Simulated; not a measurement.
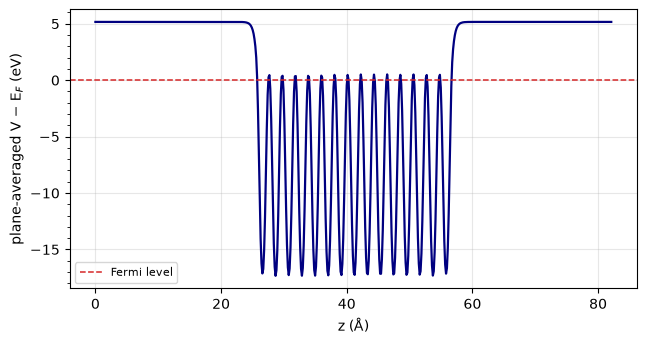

Cu (slab). Plane average of the electrostatic potential energy of an electron across the slab.

Computed without spin polarisation.

Level of theory: DFT LDA, scalar-relativistic, plane waves, PAW.

Core electrons are frozen (PAW), and the valence fields are smoothed inside the atomic spheres.

> Read off the work function of this surface.

The potential is flat in the vacuum, 5.16 eV above the Fermi level; this is the work function, the same on both faces.

> How thick is the slab, and how wide the vacuum?

The outermost nuclei are 29.2 Å apart, in 15 atomic planes; the rest of the cell's height, 53.0 Å, is vacuum.

The LDA single point behind this needed 50 s of wall time on 8 threads of Intel Xeon Platinum 8259CL (Skylake/Cascade Lake). Shared host; development build.
